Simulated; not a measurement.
System: Cs (space group P6_3/mmc).

Computed with an electronic-structure code: plane-wave DFT, scalar-relativistic PAW made under PBE with cores redone for the functional, no dispersion; the given relaxed cell is scaled uniformly, energy at zero smearing counts from the unscaled cell, pressure at the given Fermi-Dirac smearing is positive in compression. All runs: no spin polarisation.

- smearing width: 0.1 eV
- k mesh: 8×8×2

Settings that differ: r2SCAN: wave cutoff 500 eV; PBE: wave cutoff 420 eV; V(given) differs: r2SCAN 124.03 Å³/atom, PBE 116.81 Å³/atom.

What does the calculation give for the pressure against V/V(given), with one curve for each functional? The cases: r2SCAN; PBE.

The fitted equilibrium volumes, smallest first, are PBE 117.7, r2SCAN 124.8 Å³/atom. The fitted bulk moduli, smallest first, are r2SCAN 1.82, PBE 1.96 GPa. For r2SCAN, the pressure falls from 0.29 GPa at V/V(given) 0.88 to −0.16 GPa at 1.12, and changes sign near 1.01. For PBE, the pressure falls from 0.32 GPa at V/V(given) 0.88 to −0.17 GPa at 1.12, and changes sign near 1.01.

r2SCAN:
| V/V(given) | pressure (GPa) |
| --- | --- |
| 0.88 | 0.29 |
| 0.92 | 0.18 |
| 0.96 | 0.09 |
| 1.00 | 0.01 |
| 1.04 | −0.06 |
| 1.08 | −0.11 |
| 1.12 | −0.16 |

PBE:
| V/V(given) | pressure (GPa) |
| --- | --- |
| 0.88 | 0.32 |
| 0.92 | 0.20 |
| 0.96 | 0.10 |
| 1.00 | 0.01 |
| 1.04 | −0.06 |
| 1.08 | −0.12 |
| 1.12 | −0.17 |

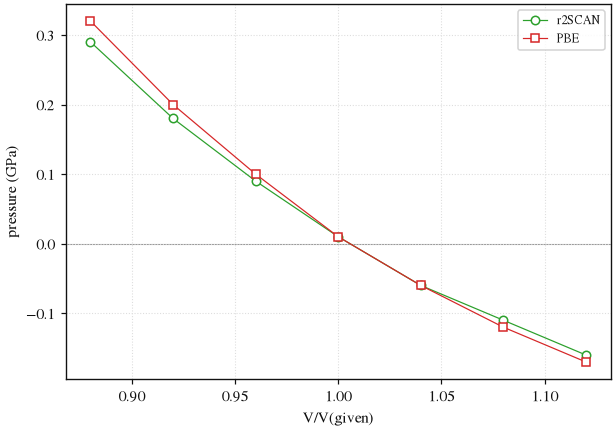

Wall time of the runs with 4 atoms in the input: PBE equation of state (7 runs), 25 to 41 s each; r2SCAN equation of state (7 runs), 49 to 75 s each. They ran on one thread of Intel Xeon Platinum 8259CL (Skylake/Cascade Lake). The times give a sense of scale, and aren't a controlled comparison. The hosts were shared, and the program was a development build.
